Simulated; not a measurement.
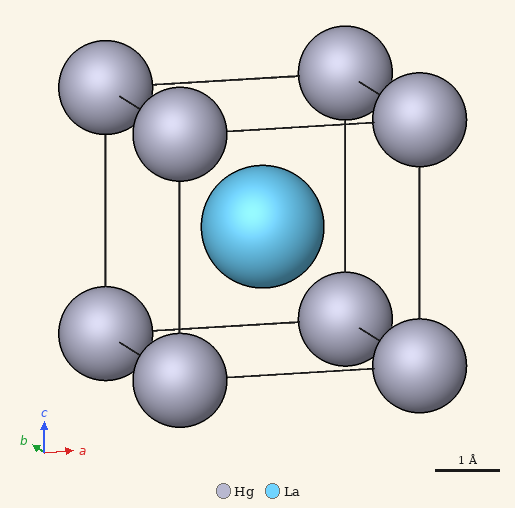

View slightly off an axis, drawn as a spheres-only model. The frame is the simulation cell; atoms at its boundary are shown with their periodic copies.

```xyz
2
Lattice="3.9270 0.0000 0.0000 0.0000 3.9270 0.0000 0.0000 0.0000 3.9270" Properties=species:S:1:pos:R:3 pbc="T T T"
Hg    0.0000    0.0000    0.0000
La    1.9635    1.9635    1.9635
```

The calculation used DFT, PAW plane waves, PBE, with an energy cutoff of 420 eV, a 9×9×9 grid in reciprocal space, Fermi-Dirac smearing of 0.082 eV, no spin polarisation.

### List the Bader charges.

La +1.21 e; Hg -1.21 e.

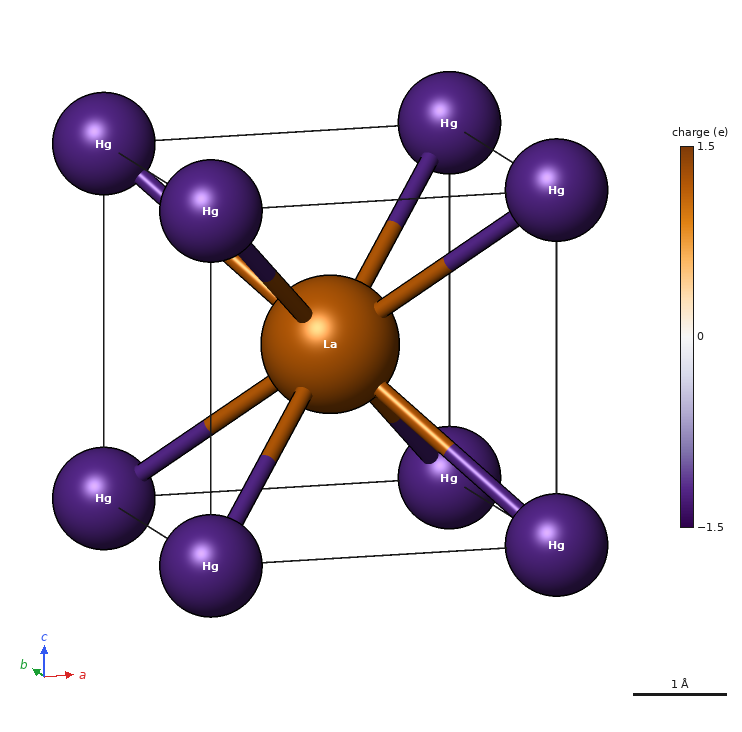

The atoms coloured by those charges.

The geometry is that of a generated cell, made by putting these elements into a known structure type (the compound may or may not exist in this form), without relaxation. An electronic-structure calculation with the program was run on it.

The run behind this (2 atoms in its input) needed 8.6 s on one thread (processor not recorded). The program was a development build.
